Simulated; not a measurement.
**TlBiTe$_{2}$: one change and its effect**

System: TlBiTe$_{2}$ (R-3m, 4 atoms in the cell).
Method of run A: DFT, r2SCAN, plane waves, PAW, no spin polarisation.

The structure was built on a prototype by a generator; it need not be a known phase. The geometry comes from this level: r2SCAN. Text and figures count atoms from 1; the logs count them from 0 in places.

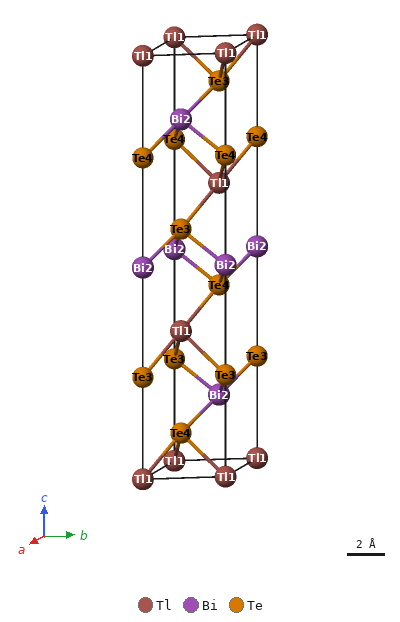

**Figure 1.** The structure (ball-and-stick view of the cell 3 times as large as that of the calculation, set on its symmetry axes, seen slightly off an axis; atoms are numbered from 1 in the order of the input). An atom can appear more than once, as a periodic image. Near neighbours in the periodic cell (some may lie outside the picture): Tl has 6 Te at 3.43 Å; Bi has 6 Te at 3.17 Å; Te has 3 Bi at 3.17 Å and 3 Tl at 3.43 Å.

The input, run A:
```yaml
crystal:
  lattice:
    - [2.2773088072, 1.3148048529, 7.9396391858]
    - [-2.2773088072, 1.3148048529, 7.9396391858]
    - [0.0, -2.6296097058, 7.9396391858]
  atoms:
    - { symbol: Tl, position: [1.0, 0.0, 0.0] }
    - { symbol: Bi, position: [0.5, 0.5, 0.5] }
    - { symbol: Te, position: [0.2408639341, 0.2408639341, 0.2408639341] }
    - { symbol: Te, position: [0.7591360659, 0.7591360659, 0.7591360659] }
kpoints:
  mp_grid: { grid: [6, 6, 6] }
  band_path:
    path:
      - [0.0, 0.0, 0.0]
      - [0.5, 0.5, 0.5]
      - [0.8150510765, 0.1849489235, 0.5]
      - [0.5, -0.1849489235, 0.1849489235]
      - [0.5, 0.0, 0.0]
      - [0.3424744617, -0.3424744617, 0.0]
      - [0.6575255383, 0.0, 0.3424744617]
      - [0.5, 0.0, 0.5]
      - [0.335938, 0.335938, 0.460938]
    npoints: 1
hamiltonian:
  xc: r2scan
scf:
  occupations: { method: fixed }
  n_extra_bands: 5
output:
  forces: true
  stress: true
  eigenvalues: true
```

Launched with:
```bash
dft run input.yaml --threads 2 --pin off --max-ram 2211MiB --backend cpu --events-out ev --progress --plain --runs-dir out
```

Hardware: 2 threads of Arm Neoverse V2, 24 GiB of memory available, shared host.

Output, shortened to warnings, some set-up lines, iterations and results (run A):
```
Basis set: ecut = 500 eV, 3641 PW (Γ), FFT grids on a1−a3, a2−a3, a3, exchange–correlation on 144×144×256 points (64 copies of the dense FFT grid, shifted against one another)
Symmetry: 12 space group operations
k-points: 32 of 216
Initial density: superposition of atomic densities (neutral atoms: chi_scale 0, normalization atom), corrected by the library's trained network
[...]
SCF iter   1: F=—  HF=-37860.713819 eV  |F-HF|=—  |Δ(HF+E_count)|=         —  Δρ=4.42e-3  dr2=2.53e-2  dr2_τ=6.17e-3  ethr=1.77e-3  ⟨swp⟩=5.0  Hψ=4179  notcnv=0  defer=78
SCF iter   2: F=—  HF=-37860.716002 eV  |F-HF|=—  |Δ(HF+E_count)|=   2.18e-3  Δρ=1.81e-3  dr2=3.89e-3  dr2_τ=4.11e-4  ethr=4.22e-5  ⟨swp⟩=2.0  Hψ=1903  notcnv=0  defer=92
SCF iter   3: F=—  HF=-37860.716284 eV  |F-HF|=—  |Δ(HF+E_count)|=   2.81e-4  Δρ=5.27e-4  dr2=4.13e-4  dr2_τ=1.37e-5  ethr=6.48e-6  ⟨swp⟩=2.0  Hψ=1616  notcnv=0  defer=92
SCF iter   4: F=—  HF=-37860.716446 eV  |F-HF|=—  |Δ(HF+E_count)|=   1.63e-4  Δρ=1.32e-4  dr2=4.65e-5  dr2_τ=1.29e-6  ethr=6.88e-7  ⟨swp⟩=2.0  Hψ=1587  notcnv=0  defer=92
SCF iter   5: F=—  HF=-37860.716412 eV  |F-HF|=—  |Δ(HF+E_count)|=   3.46e-5  Δρ=4.64e-5  dr2=2.72e-6  dr2_τ=8.76e-8  ethr=7.74e-8  ⟨swp⟩=2.0  Hψ=2048  notcnv=0  defer=55
SCF iter   6: F=—  HF=-37860.716414 eV  |F-HF|=—  |Δ(HF+E_count)|=   2.26e-6  Δρ=8.48e-6  dr2=1.60e-7  dr2_τ=6.40e-9  ethr=4.54e-9  ⟨swp⟩=3.0  Hψ=2048  notcnv=0  defer=55
SCF iter   7: F=-37860.716414 eV  HF=-37860.716414 eV  |F-HF|=6.68e-9  |Δ(HF+E_count)|=   2.09e-8  Δρ=3.26e-6  dr2=1.82e-8  dr2_τ=3.05e-10  ethr=1.67e-10  ⟨swp⟩=12.0  Hψ=6311 …
SCF 1 converged in 7 iterations: F = -37860.716414 eV  dr2 = 1.82e-8
NSCF: frozen V_eff on 9 k-points
SCF converged after 7 iterations
Free energy (F): -37860.716414 eV
Harris-Foulkes:  -37860.716414 eV  (|F-HF|=6.68e-9)
Internal energy: -37860.716414 eV  (E = F + TS)
E sigma→0 (E₀):  -37860.716414 eV
Fermi energy:    7.863050 eV
--- Per-component energies (eV) ---
  E_band       = -725.162432
  E_kinetic    = 992.692622
  E_local      = -5347.316744  (includes V_loc(G=0)·N_el)
  E_nonlocal   = 260.319045
  E_hartree    = 2612.729554
  E_xc         = -590.335965
  E_vxc        = -536.742713  (∫ρ·V_xc dr)
  E_paw        = -30251.661101  (= ΣΔE_a)
  E_vpaw       = -1356.015600  (= ΣTr[D̂ρ^β])
  E_aug_tail   = -0.000316  (compensation charges beyond the density's cutoff)
  E_vtau       = 36.442363  (kinetic-family band-sum trace: ∫τ·v_τ [+ j·A + Jᵃ·Aᵃ] dr)
  E_ewald      = -5539.628528
  E_core_change = 2.485019  (= ΣΔE_core)
  E_smearing   = -0.000000  (= −TS)
  E_closure    = 0.000000  (closes the sum)
  Σ components = -37860.716414   (vs F -37860.716414, Δ=0.00e0)
--- Forces (eV/Å), atoms counted from 1 ---
  atom   1  Tl     0.00000000    -0.00000000     0.00000000
  atom   2  Bi    -0.00000000     0.00000000    -0.00000000
  atom   3  Te     0.00000000     0.00000000     0.00054196
  atom   4  Te    -0.00000000    -0.00000000    -0.00054196
  max |Σ_I F_I| component: 5.39e-30 eV/Å
--- Stress (GPa, compression-positive) ---
       -0.004512       0.000000       0.000000
        0.000000      -0.004512       0.000000
        0.000000       0.000000      -0.014912
  P = ⅓ Tr σ = -0.0080 GPa (-0.080 kbar)
```

The input of run B differs as follows (lines with − go, lines with + come):
```diff
-  xc: r2scan
+  xc: lda
```

Predict how the results change.

The total energies belong to different methods, so their difference says nothing on which is more stable or more accurate. The gap on the mesh goes from 0.66 to 0.36 eV. The pressure goes from −0.01 to −2.83 GPa. The functional changes from r2SCAN to LDA. The SCF takes 6 iterations against 7. The default cutoff goes from 500 to 420 eV with the change. The plane waves at Γ go from 3641 to 2799. On the same kind of shared host run B took about 0.45 times as long.

Output, shortened to warnings, some set-up lines, iterations and results (run B):
```
Basis set: ecut = 420 eV, 2799 PW (Γ), FFT grids on a1−a3, a2−a3, a3
Symmetry: 12 space group operations
k-points: 32 of 216
Initial density: superposition of atomic densities (neutral atoms: chi_scale 0, normalization atom), corrected by the library's trained network
[...]
SCF iter   1: F=—  HF=-36887.785190 eV  |F-HF|=—  |Δ(HF+E_count)|=         —  Δρ=4.22e-3  dr2=2.01e-2  ethr=1.77e-3  ⟨swp⟩=5.0  Hψ=4040  notcnv=0  defer=74
SCF iter   2: F=—  HF=-36887.776653 eV  |F-HF|=—  |Δ(HF+E_count)|=   8.54e-3  Δρ=2.07e-3  dr2=3.76e-3  ethr=3.34e-5  ⟨swp⟩=2.3  Hψ=1949  notcnv=0  defer=92
SCF iter   3: F=—  HF=-36887.775796 eV  |F-HF|=—  |Δ(HF+E_count)|=   8.56e-4  Δρ=4.51e-4  dr2=2.60e-4  ethr=6.26e-6  ⟨swp⟩=2.3  Hψ=1891  notcnv=0  defer=92
SCF iter   4: F=—  HF=-36887.775770 eV  |F-HF|=—  |Δ(HF+E_count)|=   2.67e-5  Δρ=1.16e-4  dr2=2.38e-5  ethr=4.34e-7  ⟨swp⟩=2.2  Hψ=1750  notcnv=0  defer=86
SCF iter   5: F=—  HF=-36887.775768 eV  |F-HF|=—  |Δ(HF+E_count)|=   1.21e-6  Δρ=2.09e-5  dr2=6.70e-7  ethr=3.97e-8  ⟨swp⟩=2.0  Hψ=1250  notcnv=0  defer=61
SCF iter   6: F=-36887.775769 eV  HF=-36887.775769 eV  |F-HF|=2.74e-8  |Δ(HF+E_count)|=   1.99e-7  Δρ=7.59e-6  dr2=9.05e-8  ethr=1.67e-10  ⟨swp⟩=13.4  Hψ=6938  notcnv=0
SCF 1 converged in 6 iterations: F = -36887.775769 eV  dr2 = 9.05e-8
NSCF: frozen V_eff on 9 k-points
SCF converged after 6 iterations
Free energy (F): -36887.775769 eV
Harris-Foulkes:  -36887.775769 eV  (|F-HF|=2.74e-8)
Internal energy: -36887.775769 eV  (E = F + TS)
E sigma→0 (E₀):  -36887.775769 eV
Fermi energy:    7.622233 eV
--- Per-component energies (eV) ---
  E_band       = -699.786871
  E_kinetic    = 996.031699
  E_local      = -5363.920717  (includes V_loc(G=0)·N_el)
  E_nonlocal   = 277.463090
  E_hartree    = 2607.354611
  E_xc         = -626.677166
  E_vxc        = -496.590748  (∫ρ·V_xc dr)
  E_paw        = -29239.608743  (= ΣΔE_a)
  E_vpaw       = -1327.476653  (= ΣTr[D̂ρ^β])
  E_aug_tail   = -0.000892  (compensation charges beyond the density's cutoff)
  E_ewald      = -5539.628528
  E_core_change = 1.210877  (= ΣΔE_core)
  E_smearing   = -0.000000  (= −TS)
  E_closure    = 0.000000  (closes the sum)
  Σ components = -36887.775769   (vs F -36887.775769, Δ=0.00e0)
--- Forces (eV/Å), atoms counted from 1 ---
  atom   1  Tl     0.00000000    -0.00000000    -0.00000000
  atom   2  Bi    -0.00000000     0.00000000    -0.00000000
  atom   3  Te     0.00000000     0.00000000    -0.01119732
  atom   4  Te    -0.00000000    -0.00000000     0.01119732
  max |Σ_I F_I| component: 3.47e-18 eV/Å
--- Stress (GPa, compression-positive) ---
       -2.730185       0.000000       0.000000
        0.000000      -2.730185       0.000000
        0.000000       0.000000      -3.042727
  P = ⅓ Tr σ = -2.8344 GPa (-28.344 kbar)
```

The two runs side by side:

| quantity | run A | run B |
| --- | --- | --- |
| outcome | converged | converged |
| free energy per atom (eV) | −9465.1791 | −9221.9439 |
| gap on the mesh (eV) | 0.66 | 0.36 |
| pressure (GPa) | −0.01 | −2.83 |
| largest force (eV/Å) | 0.001 | 0.011 |
| SCF iterations | 7 | 6 |
| irreducible k-points | 32 | 32 |
| plane waves at Γ | 3641 | 2799 |
| wall time (shared host) | 12 s | 5.2 s |

For both runs: Spin–orbit coupling is left out, which matters for Bi and Tl.
